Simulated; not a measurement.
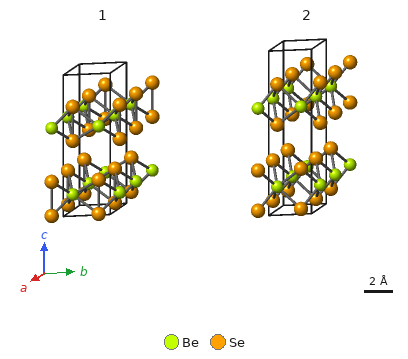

Two geometries of crystalline BeSe₂ (built on the 2H molybdenite_194 type), drawn at one scale. One is the start of a relaxation, the other its converged end. A ball-and-stick model of the cell of the calculation, repeated 3 × 2 × 1 with one cell outlined, seen slightly off an axis.

All numbers below come from an electronic-structure code, DFT PBE, scalar-relativistic, plane waves, PAW. Set-up: plane-wave cutoff 420 eV; k-point mesh 12 × 12 × 4; occupations gaussian; smearing width 0.1 eV; no spin polarisation; cell and atoms relaxed; force threshold 0.01 eV/Å; at most 80 steps.

Which of the two is the end point?

Structure 1 is the relaxed one. Case: 2H molybdenite type (P6_3/mmc, No. 194). The largest moves relative to the cell, 0.023 Å, are those of Se atoms. Be stays in place. The drawn cell changes as follows: a = b 3.220 → 3.521 Å (+9.4 %), c 12.523 → 10.766 Å (−14.0 %); the volume changes by +2.8 %. Some distances before and after: Se–Se 3.068 → 2.592 Å, Se–Se 3.220 → 3.521 Å. Bond angles that change, for instance: Se–Be–Se 79.1° → 65.0°, Se–Be–Se 83.8° → 93.8°, Be–Se–Be 83.8° → 93.8°. The space group stays P6_3/mmc (No. 194). Over 5 accepted moves (7 points after the start) the energy falls by 0.938 eV per cell of the calculation. Largest force component: 0.29 eV/Å at the start, 0.0028 eV/Å at the end. Pressure: 0.02 GPa at the start and −0.02 GPa at the end. The line search rejected the trial step at point 4 of the run, counted from 0. The SCF was repeated once at an unchanged geometry on a basis and grid sized afresh for the cell, which shifted the energy by 1.1 meV per cell of the calculation at most.

The PBE cell relaxation behind this (6 atoms in its input) took 1.7 min of wall time on one thread of Arm Neoverse V2, with a peak memory of 0.49 GiB. Launch command: `dft run input.yaml --threads 1 --pin off --max-ram 2560MiB --backend cpu --events-out ev --progress --plain --runs-dir out`. The host was shared, and the program was a development build.
